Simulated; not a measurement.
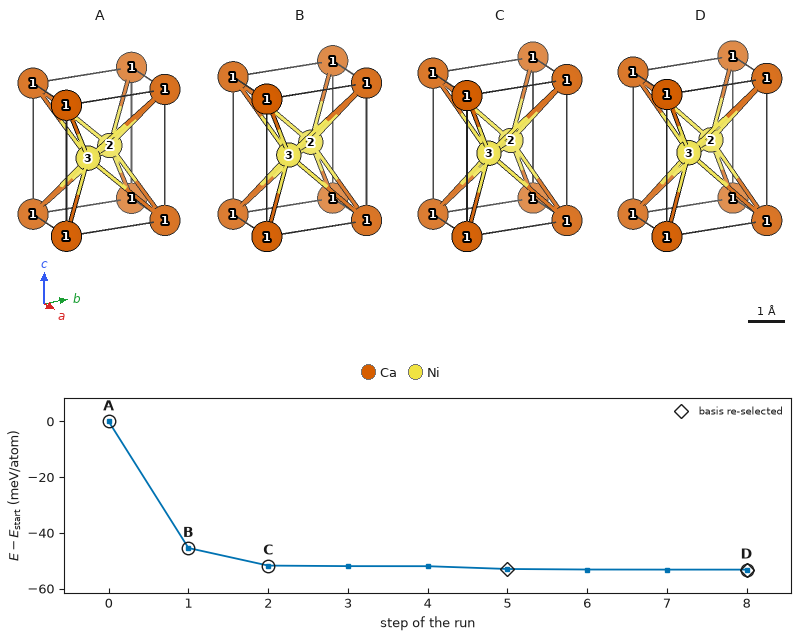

Frames of a relaxation of crystalline CaNi$_{2}$ (a generated structure, set up in P6/mmm), marked on the history of the run. Style: ball-and-stick. Shown: the cell of the calculation, reduced to other axes, slightly off an axis. Lengths and directions refer to the drawn axes.

Theory: DFT, PAW plane waves, PBE. Set-up: plane-wave cutoff 420 eV; k-point mesh 5 × 5 × 5; occupations tetrahedron; no spin polarisation; cell and atoms relaxed; at most 40 steps.

> What happens along the run?

The atoms keep their places relative to the cell (all moves are under 0.005 Å). The volume changes by +11.6 %, with a = b 3.877 → 3.932 Å (+1.4 %), c 3.757 → 4.077 Å (+8.5 %). Some distances before and after: Ca1–Ni2 2.922 → 3.051 Å, Ni2–Ni3 2.238 → 2.270 Å. The space group stays P6/mmm (No. 191). After 6 accepted moves (8 points after the start) the energy has fallen by 53.2 meV per atom. All forces vanish by symmetry, so only the cell relaxes. Pressure: 8.75 GPa at the start and 0.00 GPa at the end. At 2 points the geometry stayed and the basis and grid were re-selected for the new cell (energy shift of 1.0 meV per atom at most each time). Energy changes below include the shifts from bases selected anew. From step 0 to 1: volume +7.5 %, energy −45.4 meV per atom. From step 1 to 2: volume +3.2 %, energy −6.3 meV per atom. From step 2 to 8: volume +0.6 %, energy −1.5 meV per atom.

Time and hardware: the run behind this (3 atoms in its input) took 16 s of wall time on one thread of Arm Neoverse V1. The command was `dft run input.yaml --threads 1 --pin off --max-ram 2560MiB --backend cpu --events-out ev --progress --plain --runs-dir out`. The host was shared, and the program was a development build.
